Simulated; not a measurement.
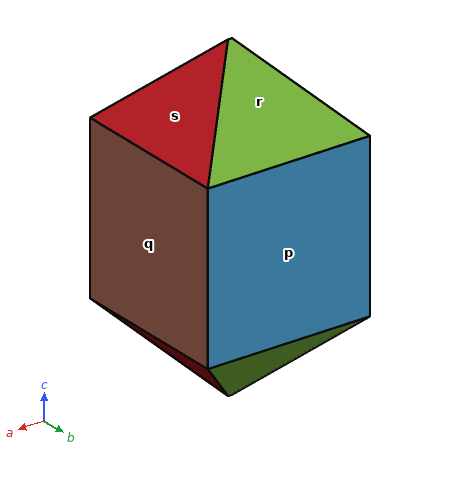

Crystal habit computed by the BFDH rule (growth rate of a face proportional to 1/d, systematic absences taken into account). This is a geometric estimate, not an energy calculation. Faces of one form share a colour. Cell of C2NO: space group P222_1 (No. 17), a = 3.576 Å, b = 3.622 Å, c = 3.576 Å, α = 90.00°, β = 90.00°, γ = 90.00°. The structure is the input geometry of an electronic-structure calculation and need not be at equilibrium. It was generated, so it need not be a known form of this composition. Forms under 0.4 % of the area are left out. Forms are taken in the Laue class: a face and its opposite count as one form.

Question: Give the Miller indices of each colour.

Answer: blue (p): {010} (d = 3.62 Å, 30 % of the area); brown (q): {100} (d = 3.58 Å, 29 % of the area); green (r): {011} (d = 2.54 Å, 21 % of the area); red (s): {101} (d = 2.53 Å, 20 % of the area).
